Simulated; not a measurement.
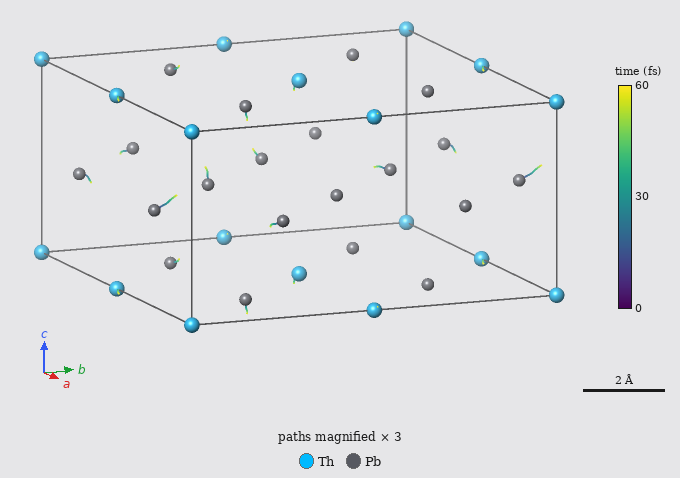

First-principles dynamics of a 16-atom cell of ThPb₃ (built on the AuCu3 type), 60 fs long. Lines trace each atom's path, coloured by time; spheres stand at the starting positions. The excursions are magnified 3 times. Seen slightly off an axis in the simulation cell.

All numbers below come from an electronic-structure code, DFT PBE, scalar-relativistic, plane waves, PAW. Set-up: plane-wave cutoff 420 eV; k-point mesh 2 × 2 × 3; Gaussian smearing 0.05 eV; Langevin thermostat (NVT); set temperature 600 K; time step 2 fs.

What do the traces tell about the motion?

Answer. Root-mean-square distances from the starting positions over the second half, with the common drift of all atoms taken out: Pb 0.11 Å, Th 0.09 Å. The run lasts only 60 fs, too short to tell vibration from diffusion. Over the second half the temperature averages 469 K (spread ±38 K). The potential energy still changes at the end, so equilibrium isn't shown. The potential energy in the second half lies on average 24.9 meV per atom above the first frame. The mean pressure there is 0.8 GPa.

Limits of the set-up: the k-point mesh may be coarse for a cell with partly filled bands.

Cost: the run behind this (16 atoms in its input) took 4.6 min of wall time on 8 threads (processor not recorded). Command: `dft run input.yaml --threads 8 --pin off --max-ram 12288MiB --backend cpu --events-out ev --progress --plain --runs-dir out`. The program was a development build.
